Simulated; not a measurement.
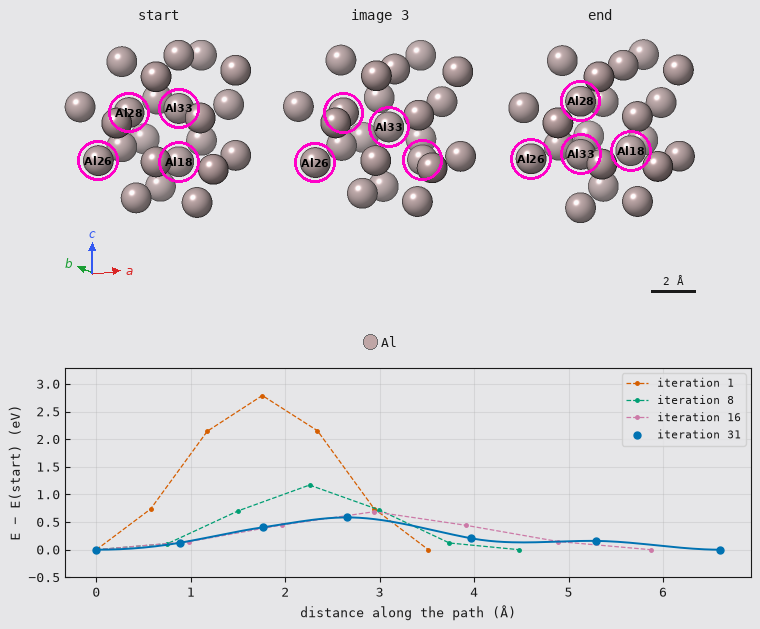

NEB run on Al with an interstitial Al (33 atoms in the cell). Images are numbered from 0 (start) to 6 (end). The plot follows the band through its iterations. A spheres-only model of the atoms within 4.4 Å of the middle of the path, seen slightly off an axis. The atoms that move most are ringed.

The calculation used an electronic-structure code, DFT LDA, scalar-relativistic, plane waves, PAW. Run with plane-wave cutoff 420 eV; k-point mesh 2 × 2 × 2; Gaussian smearing 0.1 eV; 5 movable images; climbing image; force threshold 0.05 eV/Å; iteration limit 80; starting path by image-dependent pair potential.

Q: How did the profile develop, and is the result final?

A: The result is final at these settings. The band converged in 31 iterations. The climbing image converged on the top of the path. A check of its curvatures found one unstable direction (−0.51 eV/Å²), as a transition state must have. The first iteration put the highest image at 2.79 eV. The two ends have the same energy, and the highest point, image 3, lies 0.58 eV above the start.

Limits of the set-up: the k-point mesh may be coarse for a cell with partly filled bands; the periodic images lie only 8.1 Å apart, so the values are limited by the cell's size.

The run took 13 min on 2 threads of Intel(R) Xeon(R) Platinum 8488C (Sapphire Rapids), on a shared host, peak memory 1.9 GiB.
